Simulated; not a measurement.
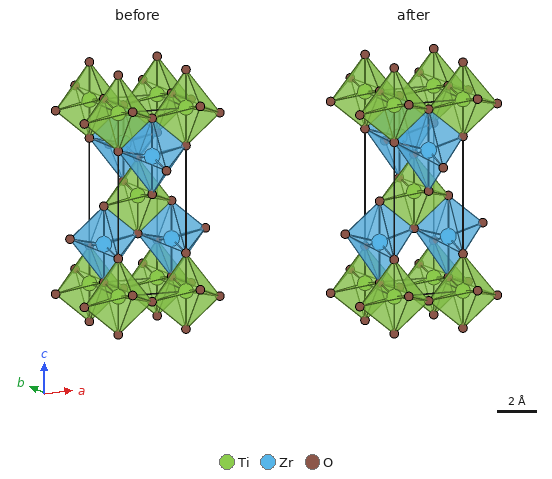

The structure of a crystal of ZrTiO4 (built on the anatase host type) before (left) and after (right) a relaxation, at one scale.

A polyhedral model of the conventional cell (2 times the calculation's cell), seen slightly off an axis. Lengths and directions refer to the drawn axes.

Theory: DFT, PBE, plane waves, PAW. Set-up: plane-wave cutoff 420 eV; k-point mesh 8 × 8 × 8; occupations fermi dirac; smearing width 0.02 eV; no spin polarisation; cell and atoms relaxed; force threshold 0.005 eV/Å.

What changed between the two?

The energy falls by 109 meV per atom in 6 accepted moves (8 points after the start). Largest force component: 2.3 eV/Å at the start, 0.00094 eV/Å at the end. Pressure: 17.74 GPa at the start and 0.01 GPa at the end. The SCF was repeated twice at an unchanged geometry on a basis and grid sized afresh for the cell, which shifted the energy by 5.4 meV per atom at most. The largest moves relative to the cell, 0.14 Å, are those of O atoms. Ti and Zr stay in place. Cell: a = b 3.860 → 3.917 Å (+1.5 %), c 9.812 → 10.249 Å (+4.5 %). Volume +7.6 %. Some distances before and after: O–Zr 2.033 → 2.186 Å, Ti–Zr 3.121 → 3.225 Å, O–Zr 1.975 → 2.042 Å, O–Ti 2.033 → 1.984 Å. Among the angles between lasting bonds that change: O–Zr–O 155.4° → 147.1°, Zr–O–Zr 155.4° → 147.1°, O–Zr–O 102.3° → 106.4°. The space group stays I-4m2 (No. 119). The run took 33 s on 4 threads of Arm Neoverse V2 (shared host), peak memory 0.49 GiB.
